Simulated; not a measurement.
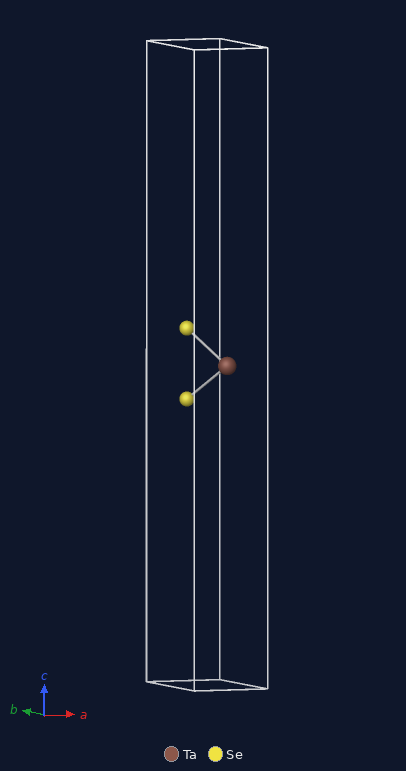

The crystal in a ball-and-stick representation, seen from the side at a slight tilt. The lines enclose the simulation cell; boundary atoms appear with their images.

```xyz
3
Lattice="3.4717 0.0000 0.0000 -1.7359 3.0066 0.0000 0.0000 0.0000 30.3362" Properties=species:S:1:pos:R:3 pbc="T T T"
Ta    1.7359    1.0022   15.1683
Se    0.0000    2.0044   16.8437
Se    0.0000    2.0044   13.4925
```

Computational set-up: DFT LDA, scalar-relativistic, plane waves, PAW, plane waves to 420 eV, an 18×18×1 k-point grid, Gaussian smearing of 0.1 eV, no spin polarisation.

Q: How charged are the atoms, by the Bader scheme?

A: Ta +1.45 e; Se -0.72 e.

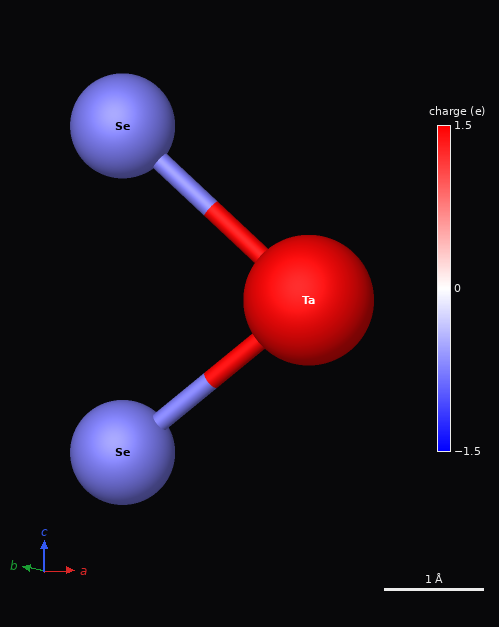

The atoms coloured by those charges.

The structure was taken from a structure type filled with these elements by a generator (whether the compound takes this form wasn't checked). Earlier steps of the study may have refined or changed the cell and positions. It went into a calculation with the program.

At this level of theory the cell isn't at rest (force components up to 0.7 eV/Å), so its distances can differ from those at equilibrium, the more so the softer the solid.

Timing: the LDA single point behind this (3 atoms in its input) needed 2.3 min of wall time on one thread of Arm Neoverse V1, with a peak memory of 0.68 GiB. Launch command: `dft run input.yaml --threads 1 --pin off --max-ram 2048MiB --backend cpu --events-out ev --progress --plain --runs-dir out`. The host was shared, so the time is rough. The program was a development build.
